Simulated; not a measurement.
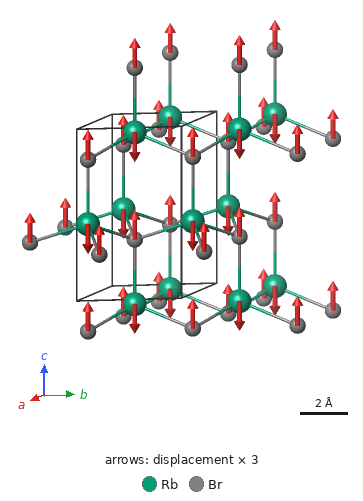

This is a relaxation of solid RbBr (a generated structure, set up in P6_3mc). The starting structure is drawn; red arrows show the displacements (the part carried along by the change of the cell is left out), magnified 3 times.

The picture is a ball-and-stick view of the cell of the calculation, repeated 2 × 2 × 1 with one cell outlined, seen slightly off an axis.

Case: cell and atoms relaxed from a first guess.

Theory: DFT, PBE, PAW with the program's default frozen-core files, scalar-relativistic. (plane-wave cutoff 420 eV; k-point mesh 10 × 10 × 6; occupations fermi dirac; smearing width 0.05 eV; no spin polarisation; cell and atoms relaxed; force threshold 0.005 eV/Å; at most 80 steps)

Q: What happened in the run?

A: The largest moves relative to the cell, 0.43 Å, are those of Rb and Br atoms. Largest moves by element: Rb 0.43 Å, Br 0.43 Å. Cell: a = b 4.556 → 5.942 Å (+30.4 %), c 7.426 → 6.957 Å (−6.3 %). Volume +59.4 %. Some distances before and after: Br–Rb 4.634 → 3.478 Å, Br–Rb 2.792 → 3.478 Å, Br–Rb 2.787 → 3.431 Å. New near contacts form: Br–Rb (4.63 → 3.48 Å). Among the angles between lasting bonds that change: Rb–Br–Rb 109.3° → 90.0°, Br–Rb–Br 109.3° → 90.0°, Rb–Br–Rb 109.6° → 120.0°. The space group (tolerance 0.01 Å) goes from P6_3mc (No. 186) to P6_3/mmc (No. 194). After 15 accepted moves (18 points after the start) the energy has fallen by 866 meV per atom. The largest force component goes from 0.0092 to under 0.0001 eV/Å. Pressure: 17.36 GPa at the start and −0.01 GPa at the end. The line search rejected the trial step at point 12 of the run, counted from 0. The SCF was repeated twice at an unchanged geometry on a basis and grid sized afresh for the cell, which shifted the energy by 22.4 meV per atom at most. The run took 2.3 min on 1 thread of Intel(R) Xeon(R) 6975P-C (Granite Rapids), on a shared host, peak memory 0.57 GiB.
